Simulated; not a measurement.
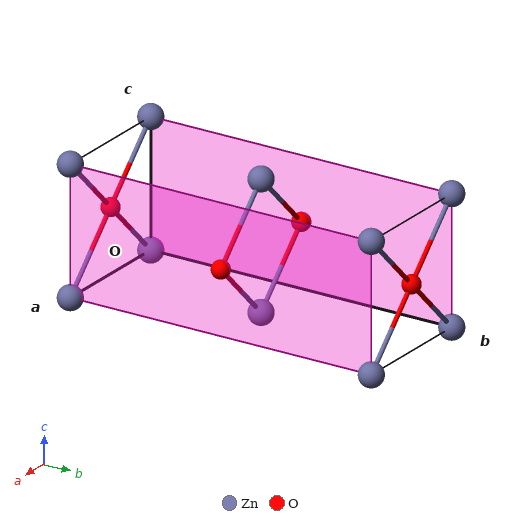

Every member of one family of equally spaced planes, hx + ky + lz = a whole number, that cuts the unit cell is shaded (one member passes through the origin O). Crystal: ZnO, the geometry relaxed with the program, DFT PBE, scalar-relativistic, plane waves, PAW; the starting structure was generated, so it need not be a known form of this composition. All values are computed from the atomic coordinates in the standard setting (tolerance 0.002 Å).

a = 2.866 Å, b = 7.054 Å, c = 2.838 Å, α = 90.00°, β = 90.00°, γ = 90.00°.

> What are the Miller indices?

(1 0 0); the opposite sign names the same planes. The member next to the origin meets the axes a at 1, b never, c never.

> What is the spacing?

d = 2.866 Å.

> Which atoms of the cell lie in these planes (within 0.03 Å)?

1 of the 2 Zn, 1 of the 2 O.

> The space group is No. 65, Cmmm. How many reflections hkl are equivalent to this one (itself included), and does it occur?

2 reflections are equivalent in the Laue class mmm. The reflection is systematically absent, by the centring.

Cost: the PBE cell relaxation behind this (2 atoms in its input) took 4.6 min of wall time on one thread of Intel Xeon Platinum 8488C (Sapphire Rapids), with a peak memory of 0.88 GiB. The host was shared, and the program was a development build.
